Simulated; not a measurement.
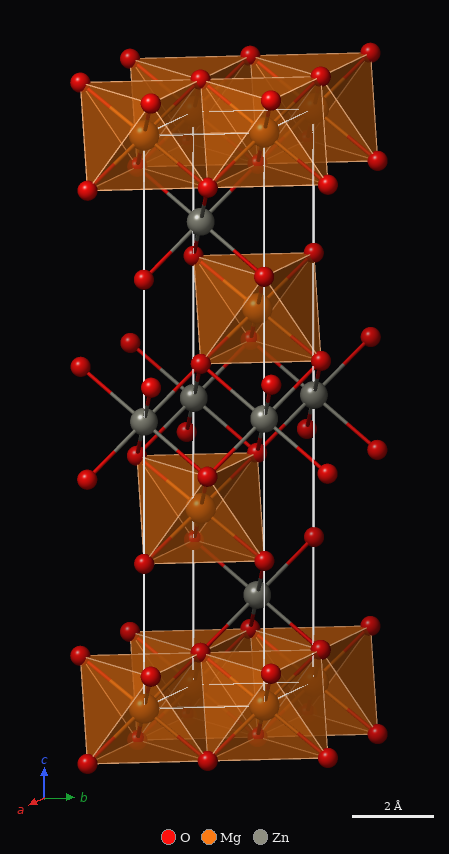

This polyhedral model is shown slightly off an axis. The lines enclose the drawn cell (a repeat of the simulation cell); boundary atoms appear with their images. Some atoms of the next cells are drawn as well.

MgZnO2, a = 3.064 Å, b = 3.017 Å, c = 14.625 Å, α = 90.00°, β = 90.00°, γ = 120.52°. Strictly the space group is C2/m (No. 12, within 0.01 Å). It is a distorted form of a rhombohedral (trigonal R) structure, space group R-3m (No. 166) within 0.25 Å: α-NaFeO₂ type. The structure was taken from a structure type filled with these elements by a generator (whether the compound takes this form wasn't checked). The cell was then strained or its atoms displaced on purpose. It was the input of a calculation with the program.

This one geometry was computed with an electronic-structure code (DFT, plane waves, PAW) at three levels of theory: r2SCAN, PBE and HSE06. It was relaxed with r2SCAN and then strained.

Which level gives the highest pressure at this volume, and what does that say about its equilibrium volume?

Highest: PBE (3.1 GPa), which points to the largest equilibrium volume. Lowest, with the smallest volume: r2SCAN (-3.6 GPa) and HSE06 (-3.3 GPa). Levels within 0.5 GPa of each other can't be told apart.

How does the band gap change with the level of theory?

PBE: a gap of 2.51 eV, indirect; r2SCAN: a gap of 3.21 eV, indirect; HSE06: a gap of 4.28 eV, indirect.

Collect the results in a table.

| level | cutoff (eV) | k-mesh of the run's cell | gap (eV) | pressure (GPa) |
| --- | --- | --- | --- | --- |
| r2SCAN | 500 | 10×10×10 | 3.21 | -3.6 |
| PBE | 420 | 10×10×10 | 2.51 | 3.1 |
| HSE06 | 420 | 6×6×6 | 4.28 | -3.3 |

Gaps are taken on the k-mesh, the band path or extra points of each run.

Wall-clock times with 4 atoms in the input: PBE single point, 5.6 s; r2SCAN single point, 10 s; HSE06 single point, 80 s. They ran on 4 threads (processor not recorded). Launch command: `dft run input.yaml --threads 4 --pin off --max-ram 3686MiB --backend cpu --events-out ev --progress --plain --runs-dir out`. This isn't a like-for-like benchmark. The program was a development build.
